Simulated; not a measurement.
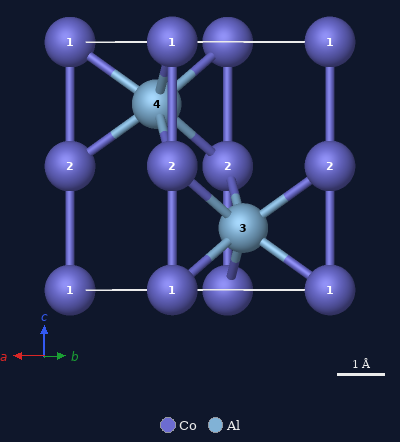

Figure 1. The structure as given in the input (ball-and-stick view of the cell of the calculation, seen at an oblique angle; atoms are numbered from 1 in the order of the input). Near neighbours in the crystal (not all of them lie inside the picture): Co has 6 Al at 2.40 Å and 2 Co at 2.67 Å; Al has 6 Co at 2.40 Å.

AlCo: geometry relaxation (part 1 of 2)

The run: geometry relaxation of AlCo (P6₃/mmc, 4 atoms in the cell). Method and program: DFT, PBE, PAW with the program's default frozen-core files, scalar-relativistic, no spin polarisation.

The structure was built on a prototype by a generator; it need not be a known phase. It belongs to a series of runs on one base structure; here: NiAs relaxed under pressure, PAW files. Figures and captions count atoms from 1; the log counts them from 0 in places.

### Input
```yaml
crystal:
  lattice:
    - [3.4478588188, 0.0, 0.0]
    - [-1.7239294094, 2.9859333258, 0.0]
    - [0.0, 0.0, 5.3441811692]
  atoms:
    - { symbol: Co, position: [0.0, 0.0, 0.0] }
    - { symbol: Co, position: [0.0, 0.0, 0.5] }
    - { symbol: Al, position: [0.3333333333, 0.6666666667, 0.25] }
    - { symbol: Al, position: [0.6666666667, 0.3333333333, 0.75] }
kpoints:
  mp_grid: { grid: [10, 10, 6] }
scf:
  occupations: { method: fermi_dirac, width: 0.1 }
hamiltonian:
  xc: pbe
  pseudopotentials: { kind: paw }
output:
  forces: true
  stress: true
  eigenvalues: true
  write_density: true
  write_potential: true
  elf: true
  volumetric_format: npy
relax:
  f_tol: 0.005
  max_steps: 40
  cell: { p_target: 0.03, stress_tol: 0.03 }
```

Hardware: 1 thread of Arm Neoverse V1, 24 GiB of memory available, shared host.

Launch command:
```bash
dft run input.yaml --threads 1 --pin off --max-ram 3584MiB --backend cpu --events-out ev --progress --plain --runs-dir out
```

### Output
```
Engine: dft, aarch64-unknown-linux-gnu
Pseudopotentials: kind: paw
Pseudopotential: Co, paw, valence charge 17, recommended cutoff 420 eV (normal), Co.paw
Pseudopotential: Al, paw, valence charge 3, recommended cutoff 420 eV (normal), Al.paw
Functional definition: PBE
  parameter kappa = 0.804
  parameter beta = 0.06672455060314922
  exchange = pbe_x(kappa = kappa, mu = beta*pi^2/3)
  correlation = pbe_c(beta = beta)
Crystal: 4 atoms, lattice volume = 55.019 Å³
Basis set: ecut = 420 eV, 1085 PW (Γ), exchange–correlation on 48×48×72 points (8 copies of the dense FFT grid, shifted against one another)
Bands: 24, of which v1, the nominal top of the filled ones, is band 20 counted from 1 (19 counted from 0)
Symmetry: 24 space group operations
Space group: P63/mmc (ITA 194), of the structure as read, at distance tolerance 3.8e-5 Å
k-points: 56 of 600
Non-local potential: Co, projectors of the file, l = 0: 3, l = 1: 2, l = 2: 3, l = 3: 1
Non-local potential: Al, projectors of the file, l = 0: 2, l = 1: 2, l = 2: 1
PAW form: soft (Blöchl's): semilocal exchange-correlation on the pseudo side does not see the compensation charge
PAW one-centre angular grid: Co, 590 points (default); XC on 64 Gauss nodes
PAW one-centre angular grid: Al, 110 points (default); XC on 64 Gauss nodes
Initial density: superposition of atomic densities (neutral atoms: chi_scale 0, normalization atom), corrected by the library's trained network
Initial wavefunctions: pseudopotential atomic-orbital guess
Functional: x = pbe(κ = 0.804, μ = 0.2195149727645171), c = pbe(β = 0.06672455060314922)
SCF iter   1: F=—  HF=-11327.400596 eV  |F-HF|=—  |Δ(HF+E_count)|=         —  Δρ=1.45e-2  dr2=8.13e-2  ethr=1.77e-3  ⟨swp⟩=5.2  Hψ=5790  notcnv=0
preconditioner: auto → Kerker (q_TF=auto, 2.587 Å⁻¹)  [metal: Δε(μ)=0.022 eV  Ē_g=4.713 eV  σ=0.100 eV  W_gap=0.06  n_scr=22 (ndim 8)  ℏωp=24.5 eV  f_vac=0.000  D(μ)=4.52/eV (n_scr^D=54)]
SCF iter   2: F=—  HF=-11327.392854 eV  |F-HF|=—  |Δ(HF+E_count)|=   7.74e-3  Δρ=4.76e-3  dr2=1.11e-2  ethr=2.03e-4  ⟨swp⟩=1.2  Hψ=1804  notcnv=0
SCF iter   3: F=—  HF=-11327.391636 eV  |F-HF|=—  |Δ(HF+E_count)|=   1.22e-3  Δρ=9.42e-4  dr2=6.10e-4  ethr=2.78e-5  ⟨swp⟩=1.1  Hψ=1353  notcnv=0
SCF iter   4: F=—  HF=-11327.391607 eV  |F-HF|=—  |Δ(HF+E_count)|=   2.98e-5  Δρ=2.78e-4  dr2=2.81e-5  ethr=1.53e-6  ⟨swp⟩=2.2  Hψ=1860  notcnv=0
SCF iter   5: F=—  HF=-11327.391457 eV  |F-HF|=—  |Δ(HF+E_count)|=   1.50e-4  Δρ=7.02e-5  dr2=1.61e-6  ethr=7.03e-8  ⟨swp⟩=2.1  Hψ=1953  notcnv=0
SCF iter   6: F=—  HF=-11327.391457 eV  |F-HF|=—  |Δ(HF+E_count)|=   2.33e-7  Δρ=5.06e-5  dr2=1.12e-6  ethr=4.02e-9  ⟨swp⟩=2.6  Hψ=2437  notcnv=0
SCF iter   7: F=-11327.391457 eV  HF=-11327.391457 eV  |F-HF|=1.79e-8  |Δ(HF+E_count)|=   1.31e-7  Δρ=1.17e-5  dr2=3.90e-8  ethr=2.50e-10  ⟨swp⟩=6.3  Hψ=8763  notcnv=0
SCF 1 converged in 7 iterations: F = -11327.391457 eV  dr2 = 3.90e-8
  greatest PAW one-centre occupation: 1.000 electrons in one spin orbital (limit 2), on the Co atom at site 1 (counted from 0), in its partial waves of l = 1
relax step   1: F+E_penalty+E_count = -11327.39145660 eV  Δ(F+E_penalty+E_count) = +0.000e0 eV  max|allowed force component| = 1.012e-17 eV/Å  Δτ_max = 0.0000 Å  P = +0.566 GPa  Ω = 55.019 Å³  (7 SCF iters, dr2 threshold 1.00e-7 eV, accepted)
Crystal: 4 atoms, lattice volume = 55.083 Å³
Basis set: ecut = 420 eV, 1087 PW (Γ), exchange–correlation on 48×48×72 points (8 copies of the dense FFT grid, shifted against one another)
Initial density: handed on by an earlier stage of this run
Initial wavefunctions: those handed on with the density
iter 1 solved again at ethr=5.54e-6 eV; its pass at ethr=3.10e-3 eV (dr2=2.21e-3 eV) is discarded
SCF iter   1: F=—  HF=-11327.413612 eV  |F-HF|=—  |Δ(HF+E_count)|=         —  Δρ=3.45e-3  dr2=2.29e-3  ethr=5.54e-6  ⟨swp⟩=2.1  Hψ=7240  notcnv=0
preconditioner: auto → Kerker (q_TF=auto, 2.587 Å⁻¹)  [metal: Δε(μ)=0.037 eV  Ē_g=4.720 eV  σ=0.100 eV  W_gap=0.09  n_scr=22 (ndim 8)  ℏωp=24.5 eV  f_vac=0.000  D(μ)=4.15/eV (n_scr^D=42)]
SCF iter   2: F=—  HF=-11327.413291 eV  |F-HF|=—  |Δ(HF+E_count)|=   3.21e-4  Δρ=1.68e-3  dr2=5.69e-4  ethr=5.54e-6  ⟨swp⟩=1.0  Hψ=1344  notcnv=0
SCF iter   3: F=—  HF=-11327.413178 eV  |F-HF|=—  |Δ(HF+E_count)|=   1.13e-4  Δρ=3.68e-4  dr2=6.25e-5  ethr=1.42e-6  ⟨swp⟩=1.1  Hψ=1349  notcnv=0
SCF iter   4: F=—  HF=-11327.412959 eV  |F-HF|=—  |Δ(HF+E_count)|=   2.19e-4  Δρ=1.27e-4  dr2=1.03e-5  ethr=1.56e-7  ⟨swp⟩=2.5  Hψ=1979  notcnv=0
iter 5 did not close the SCF: its close was put off for the readings that it lacked (scf_convergence_deferred on its scf_iter line)
SCF iter   5: F=-11327.412957 eV  HF=-11327.412957 eV  |F-HF|=1.22e-7  |Δ(HF+E_count)|=   2.39e-6  Δρ=3.33e-5  dr2=2.01e-7  ethr=2.56e-8  ⟨swp⟩=2.2  Hψ=1852  notcnv=0
SCF iter   6: F=-11327.412957 eV  HF=-11327.412957 eV  |F-HF|=2.15e-9  |Δ(HF+E_count)|=   6.26e-8  Δρ=8.10e-6  dr2=1.79e-8  ethr=5.04e-10  ⟨swp⟩=6.0  Hψ=8768  notcnv=0
SCF 2 converged in 6 iterations: F = -11327.412957 eV  dr2 = 1.79e-8
relax step   2: F+E_penalty+E_count = -11327.41295686 eV  Δ(F+E_penalty+E_count) = -2.150e-2 eV  max|allowed force component| = 1.850e-17 eV/Å  Δτ_max = 0.0000 Å  P = -0.180 GPa  Ω = 55.083 Å³  energy of the carried Pulay correction = -5.881e-5 eV  (6 SCF iters, dr2 threshold 4.00e-7 eV, accepted)
[... from here on the SCF iterations and repeated set-up lines of each step are left out, up to the last step ...]
SCF 3 converged in 6 iterations: F = -11327.441154 eV  dr2 = 3.15e-8
relax step   3: F+E_penalty+E_count = -11327.44115396 eV  Δ(F+E_penalty+E_count) = -2.820e-2 eV  max|allowed force component| = 3.180e-18 eV/Å  Δτ_max = 0.0000 Å  P = -0.586 GPa  Ω = 54.940 Å³  energy of the carried Pulay correction = -4.851e-6 eV  (6 SCF iters, dr2 threshold 4.00e-7 eV, accepted)
SCF 4 converged in 6 iterations: F = -11327.472793 eV  dr2 = 3.58e-8
relax step   4: F+E_penalty+E_count = -11327.47279310 eV  Δ(F+E_penalty+E_count) = -3.164e-2 eV  max|allowed force component| = 3.036e-18 eV/Å  Δτ_max = 0.0000 Å  P = -0.775 GPa  Ω = 54.661 Å³  energy of the carried Pulay correction = +1.226e-4 eV  (6 SCF iters, dr2 threshold 4.00e-7 eV, accepted)
SCF 5 converged in 6 iterations: F = -11327.532831 eV  dr2 = 2.61e-7
relax step   5: F+E_penalty+E_count = -11327.53283076 eV  Δ(F+E_penalty+E_count) = -6.004e-2 eV  max|allowed force component| = 1.590e-18 eV/Å  Δτ_max = 0.0000 Å  P = +0.808 GPa  Ω = 53.107 Å³  energy of the carried Pulay correction = +9.364e-4 eV  (6 SCF iters, dr2 threshold 4.00e-7 eV, accepted)
SCF 6 converged in 6 iterations: F = -11327.602772 eV  dr2 = 3.30e-7
relax step   6: F+E_penalty+E_count = -11327.60277215 eV  Δ(F+E_penalty+E_count) = -6.994e-2 eV  max|allowed force component| = 9.541e-18 eV/Å  Δτ_max = 0.0000 Å  P = -0.055 GPa  Ω = 52.501 Å³  energy of the carried Pulay correction = +1.217e-3 eV  (6 SCF iters, dr2 threshold 4.00e-7 eV, accepted)
SCF 7 converged in 7 iterations: F = -11327.753412 eV  dr2 = 8.07e-8
relax step   7: F+E_penalty+E_count = -11327.75341227 eV  Δ(F+E_penalty+E_count) = -1.506e-1 eV  max|allowed force component| = 2.053e-17 eV/Å  Δτ_max = 0.0000 Å  P = -0.265 GPa  Ω = 51.107 Å³  energy of the carried Pulay correction = +1.970e-3 eV  (7 SCF iters, dr2 threshold 4.00e-7 eV, accepted)
SCF 8 converged in 7 iterations: F = -11327.868480 eV  dr2 = 1.82e-7
relax step   8: F+E_penalty+E_count = -11327.86848047 eV  Δ(F+E_penalty+E_count) = -1.151e-1 eV  max|allowed force component| = 1.879e-17 eV/Å  Δτ_max = 0.0000 Å  P = -1.037 GPa  Ω = 49.443 Å³  energy of the carried Pulay correction = +2.914e-3 eV  (7 SCF iters, dr2 threshold 4.00e-7 eV, accepted)
SCF 9 converged in 7 iterations: F = -11327.872476 eV  dr2 = 1.21e-7
relax step   9: F+E_penalty+E_count = -11327.87247559 eV  Δ(F+E_penalty+E_count) = -3.995e-3 eV  max|allowed force component| = 4.048e-18 eV/Å  Δτ_max = 0.0000 Å  P = -0.107 GPa  Ω = 48.049 Å³  energy of the carried Pulay correction = +3.755e-3 eV  (7 SCF iters, dr2 threshold 4.00e-7 eV, accepted)
SCF 10 converged in 6 iterations: F = -11327.878821 eV  dr2 = 3.45e-8
relax step  10: F+E_penalty+E_count = -11327.87882113 eV  Δ(F+E_penalty+E_count) = -6.346e-3 eV  max|allowed force component| = 1.937e-17 eV/Å  Δτ_max = 0.0000 Å  P = +0.169 GPa  Ω = 48.571 Å³  energy of the carried Pulay correction = +3.443e-3 eV  (6 SCF iters, dr2 threshold 4.00e-7 eV, accepted)
SCF 11 converged in 6 iterations: F = -11327.878916 eV  dr2 = 5.54e-10
relax step  11: F+E_penalty+E_count = -11327.87891635 eV  Δ(F+E_penalty+E_count) = -9.522e-5 eV  max|allowed force component| = 1.937e-17 eV/Å  Δτ_max = 0.0000 Å  P = +0.029 GPa  Ω = 48.550 Å³  energy of the carried Pulay correction = +3.454e-3 eV  (6 SCF iters, dr2 threshold 4.00e-7 eV, accepted)
SCF 12 converged in 9 iterations: F = -11328.173735 eV  dr2 = 1.11e-11
relax step  12: F+E_penalty+E_count = -11328.17373485 eV  Δ(F+E_penalty+E_count) = -2.948e-1 eV  max|allowed force component| = 1.850e-17 eV/Å  Δτ_max = 0.0000 Å  P = +7.241 GPa  Ω = 48.550 Å³  stress off target by 2.05e1 GPa  SCF on the basis re-selected at this cell (its energy is not comparable with the rows above)  (9 SCF iters)
SCF 13 converged in 7 iterations: F = -11328.388253 eV  dr2 = 3.45e-8
relax step  13: F+E_penalty+E_count = -11328.38825344 eV  Δ(F+E_penalty+E_count) = -2.145e-1 eV  max|allowed force component| = 8.963e-18 eV/Å  Δτ_max = 0.0000 Å  P = +5.063 GPa  Ω = 48.515 Å³  energy of the carried Pulay correction = -4.010e-6 eV  (7 SCF iters, dr2 threshold 4.00e-7 eV, accepted)
SCF 14 converged in 7 iterations: F = -11328.535735 eV  dr2 = 9.18e-8
relax step  14: F+E_penalty+E_count = -11328.53573500 eV  Δ(F+E_penalty+E_count) = -1.475e-1 eV  max|allowed force component| = 1.077e-17 eV/Å  Δτ_max = 0.0000 Å  P = +2.411 GPa  Ω = 48.674 Å³  energy of the carried Pulay correction = -1.294e-4 eV  (7 SCF iters, dr2 threshold 4.00e-7 eV, accepted)
SCF 15 converged in 6 iterations: F = -11328.589055 eV  dr2 = 1.15e-8
relax step  15: F+E_penalty+E_count = -11328.58905527 eV  Δ(F+E_penalty+E_count) = -5.332e-2 eV  max|allowed force component| = 1.850e-17 eV/Å  Δτ_max = 0.0000 Å  P = +2.433 GPa  Ω = 48.044 Å³  energy of the carried Pulay correction = +2.428e-4 eV  (6 SCF iters, dr2 threshold 4.00e-7 eV, accepted)
SCF 16 converged in 6 iterations: F = -11328.594157 eV  dr2 = 4.71e-10
relax step  16: F+E_penalty+E_count = -11328.59415659 eV  Δ(F+E_penalty+E_count) = -5.101e-3 eV  max|allowed force component| = 6.650e-18 eV/Å  Δτ_max = 0.0000 Å  P = -0.190 GPa  Ω = 48.807 Å³  energy of the carried Pulay correction = -2.410e-4 eV  (6 SCF iters, dr2 threshold 4.00e-7 eV, accepted)
SCF 17 converged in 6 iterations: F = -11328.594264 eV  dr2 = 7.55e-13
relax step  17: F+E_penalty+E_count = -11328.59426408 eV  Δ(F+E_penalty+E_count) = -1.075e-4 eV  max|allowed force component| = 1.388e-17 eV/Å  Δτ_max = 0.0000 Å  P = +0.044 GPa  Ω = 48.755 Å³  energy of the carried Pulay correction = -2.072e-4 eV  (6 SCF iters, dr2 threshold 4.00e-7 eV, accepted)
SCF 18 converged in 7 iterations: F = -11328.613138 eV  dr2 = 5.35e-12
relax step  18: F+E_penalty+E_count = -11328.61313799 eV  Δ(F+E_penalty+E_count) = -1.887e-2 eV  max|allowed force component| = 1.850e-17 eV/Å  Δτ_max = 0.0000 Å  P = +0.777 GPa  Ω = 48.755 Å³  stress off target by 2.03e0 GPa  SCF on the basis re-selected at this cell (its energy is not comparable with the rows above)  (7 SCF iters)
SCF 19 converged in 6 iterations: F = -11328.615268 eV  dr2 = 2.68e-10
relax step  19: F+E_penalty+E_count = -11328.61526815 eV  Δ(F+E_penalty+E_count) = -2.130e-3 eV  max|allowed force component| = 2.053e-17 eV/Å  Δτ_max = 0.0000 Å  P = +0.150 GPa  Ω = 48.886 Å³  energy of the carried Pulay correction = -8.439e-5 eV  (6 SCF iters, dr2 threshold 4.00e-7 eV, accepted)
SCF 20 converged in 6 iterations: F = -11328.615337 eV  dr2 = 7.47e-11
relax step  20: F+E_penalty+E_count = -11328.61533737 eV  Δ(F+E_penalty+E_count) = -6.922e-5 eV  max|allowed force component| = 9.252e-18 eV/Å  Δτ_max = 0.0000 Å  P = +0.034 GPa  Ω = 48.908 Å³  energy of the carried Pulay correction = -9.842e-5 eV  (6 SCF iters, dr2 threshold 3.37e-7 eV, accepted)
iter 1 solved again at ethr=8.48e-8 eV; its pass at ethr=3.10e-3 eV (dr2=3.39e-5 eV) is discarded
SCF iter   1: F=—  HF=-11328.615528 eV  |F-HF|=—  |Δ(HF+E_count)|=         —  Δρ=2.48e-5  dr2=4.80e-8  ethr=8.48e-8  ⟨swp⟩=3.1  Hψ=9308  notcnv=0
preconditioner: auto → none  [metal: Δε(μ)=0.008 eV  Ē_g=5.222 eV  σ=0.100 eV  W_gap=0.02  n_scr=6 (ndim 8)  ℏωp=26.0 eV  f_vac=0.000  D(μ)=4.18/eV (n_scr^D=50)]
SCF iter   2: F=—  HF=-11328.615439 eV  |F-HF|=—  |Δ(HF+E_count)|=   8.87e-5  Δρ=1.25e-5  dr2=1.73e-8  ethr=1.20e-10  ⟨swp⟩=2.3  Hψ=2522  notcnv=0
SCF iter   3: F=—  HF=-11328.615439 eV  |F-HF|=—  |Δ(HF+E_count)|=   8.11e-9  Δρ=5.00e-6  dr2=6.30e-9  ethr=4.33e-11  ⟨swp⟩=2.2  Hψ=2231  notcnv=0
SCF iter   4: F=—  HF=-11328.615439 eV  |F-HF|=—  |Δ(HF+E_count)|=  8.42e-10  Δρ=6.53e-7  dr2=1.54e-10  ethr=1.57e-11  ⟨swp⟩=2.4  Hψ=1798  notcnv=0
SCF iter   5: F=—  HF=-11328.615439 eV  |F-HF|=—  |Δ(HF+E_count)|=  1.82e-12  Δρ=3.93e-7  dr2=5.07e-11  ethr=1.00e-12  ⟨swp⟩=1.0  Hψ=1344  notcnv=0
iter 6 did not close the SCF: its close was put off for the readings that it lacked (scf_convergence_deferred on its scf_iter line)
SCF iter   6: F=-11328.615439 eV  HF=-11328.615439 eV  |F-HF|=5.46e-12  |Δ(HF+E_count)|=  1.82e-12  Δρ=6.77e-8  dr2=1.15e-12  ethr=1.00e-12  ⟨swp⟩=1.0  Hψ=1344  notcnv=0
SCF iter   7: F=-11328.615439 eV  HF=-11328.615439 eV  |F-HF|=3.64e-12  |Δ(HF+E_count)|=    0.00e0  Δρ=2.24e-8  dr2=2.08e-13  ethr=1.00e-12  ⟨swp⟩=3.9  Hψ=5443  notcnv=0
SCF 21 converged in 7 iterations: F = -11328.615439 eV  dr2 = 2.08e-13
relax step  21: F+E_penalty+E_count = -11328.61543931 eV  Δ(F+E_penalty+E_count) = -1.019e-4 eV  max|allowed force component| = 1.850e-17 eV/Å  Δτ_max = 0.0000 Å  P = +0.035 GPa  Ω = 48.908 Å³  stress off target by 1.40e-2 GPa  SCF on the basis re-selected at this cell (its energy is not comparable with the rows above)  (7 SCF iters)
```

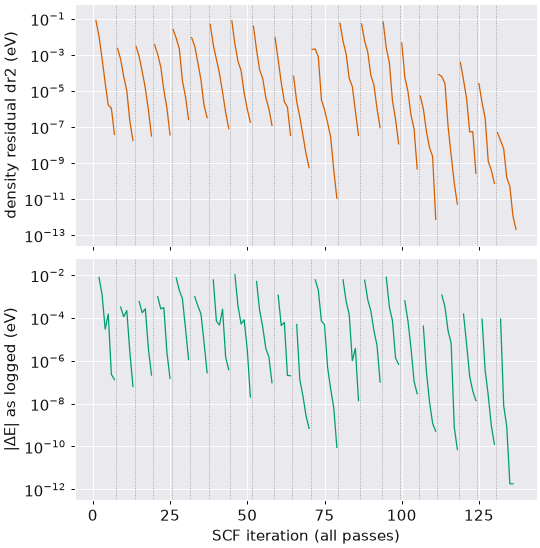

Figure 2. Convergence of the self-consistent field: density residual dr2 and size of the energy change against the SCF iteration. The dotted lines part the SCF passes of the relaxation: geometry steps, rejected trials and re-solves on a re-selected basis. The 21 passes take 6 to 9 iterations each, 137 in all.

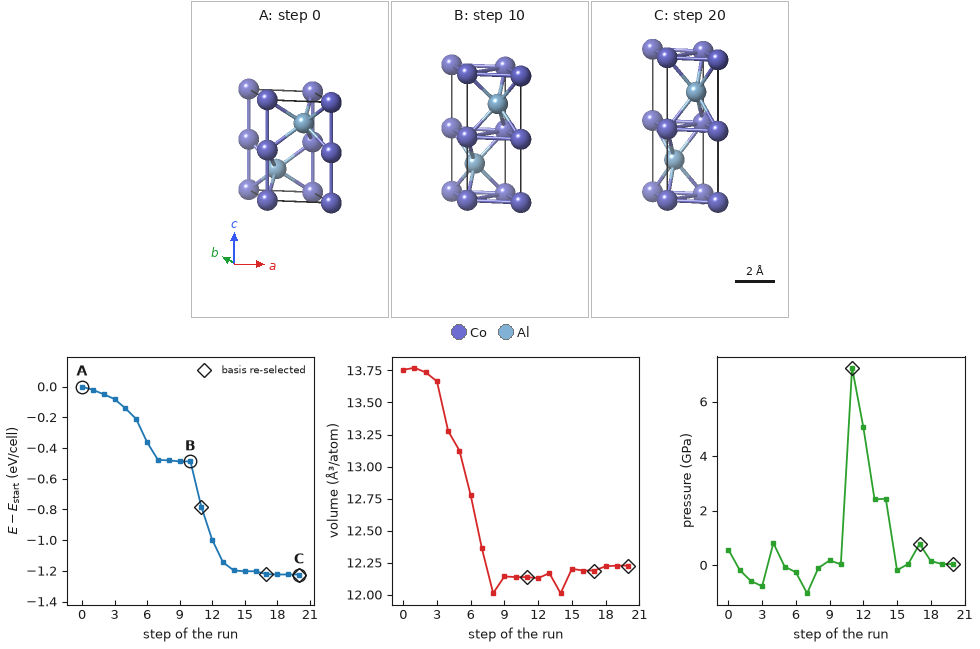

Figure 3. Frames of the relaxation (ball-and-stick view of the cell of the calculation, seen slightly off an axis) above the curves, on which the letters mark them (the first geometry is step 0 here and step 1 in the log).

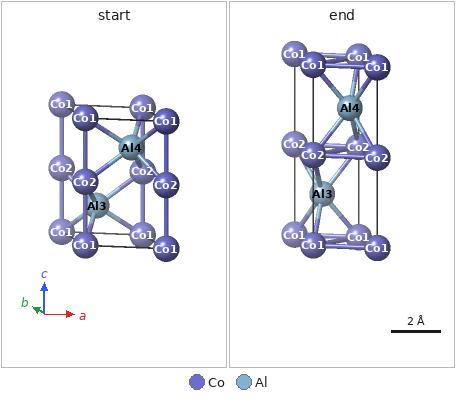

Figure 4. Before (left) and after (right) the relaxation, at one scale (ball-and-stick view of the cell of the calculation, seen slightly off an axis). After 17 geometry steps the energy has fallen by 1.224 eV per cell of the calculation. All forces vanish by symmetry, so only the cell relaxes. Pressure: 0.57 GPa at the start and 0.03 GPa at the end. 2 further SCFs at an unchanged geometry re-selected the plane-wave basis for the new cell. No atom moves by more than 0.005 Å relative to the cell. Cell: a = b 3.448 → 2.729 Å (−20.9 %), c 5.344 → 7.583 Å (+41.9 %). Volume −11.1 %. Among the contacts that change: Co1–Co2 2.672 → 3.792 Å, Co1–Co1 3.448 → 2.729 Å, Al3–Al3 3.448 → 2.729 Å, Co1–Al3 2.397 → 2.465 Å. Near contacts open: Co1–Co2 (2.67 → 3.79 Å). Among the angles that change: Co1–Al3–Co2 67.7° → 100.5°, Co1–Al3–Co1 92.0° → 67.2°, Al3–Co1–Al3 92.0° → 67.2°. The space group stays P6_3/mmc (No. 194). The energy change given includes the shifts at the re-selections in mid-walk, which come without any move. A last SCF at the same geometry on a re-selected plane-wave basis shifts the energy by −0.1 meV per cell of the calculation. (Atoms are counted from 1 in the order of the input.)

```
basis re-selected at this cell: Δ(F+E_penalty+E_count) = -1.019e-4 eV, ΔP = +0.000 GPa vs the last step (what re-selecting the basis moved, of the pressure what is left beyond the Pulay correction that the steps carried, after the strain that the cell walked since its last selection, with what the two solves' SCF thresholds leave and, on support functions, any second-order correction that the steps lacked; it is no measure of the basis error at this ecutwfc). This SCF's stress stands 1.40e-2 GPa from its target on what of the cell is left free (relax.cell.stress_tol is 3.00e-2 GPa) and its largest allowed force component is 1.85e-17 eV/Å (relax.f_tol is 5.00e-3 eV/Å): within both
SCF converged after 7 iterations
Free energy (F): -11328.615439 eV
Harris-Foulkes:  -11328.615439 eV  (|F-HF|=3.64e-12)
Internal energy: -11328.483361 eV  (E = F + TS)
E sigma→0 (E₀):  -11328.549400 eV
Entropy (-TS):   -0.132078 eV (-33.019 meV/atom)
Fermi energy:    13.376046 eV
--- Per-component energies (eV) ---
  E_band       = -601.373034
  E_kinetic    = 961.211583
  E_local      = -7764.243698  (includes V_loc(G=0)·N_el)
  E_nonlocal   = 932.436322
  E_hartree    = 3365.651511
  E_xc         = -399.841525
  E_vxc        = -471.349790  (∫ρ·V_xc dr)
  E_paw        = -3968.456974  (= ΣΔE_a)
  E_vpaw       = -990.730689  (= ΣTr[D̂ρ^β])
  E_aug_tail   = 0.000174  (compensation charges beyond the density's cutoff)
  E_ewald      = -4455.240755
  E_smearing   = -0.132078  (= −TS)
  E_closure    = 0.000000  (closes the sum)
  Σ components = -11328.615439   (vs F -11328.615439, Δ=0.00e0)
--- Forces (eV/Å), atoms counted from 1 ---
  atom   1  Co     0.00000000     0.00000000     0.00000000
  atom   2  Co     0.00000000     0.00000000     0.00000000
  atom   3  Al     0.00000000    -0.00000000     0.00000000
  atom   4  Al     0.00000000     0.00000000     0.00000000
  max |Σ_I F_I| component: 1.16e-18 eV/Å
--- Stress (GPa, compression-positive) ---
        0.029796      -0.000000       0.000000
        0.000000       0.029796       0.000000
        0.000000       0.000000       0.043988
  P = ⅓ Tr σ = 0.0345 GPa (0.345 kbar)
--- Band table (eV; the first three rows and the last of 56) ---
```

Time and hardware: the run behind this (4 atoms in its input) took 98 s of wall time on one thread of Arm Neoverse V1. The machine was shared, and the program was a development build.
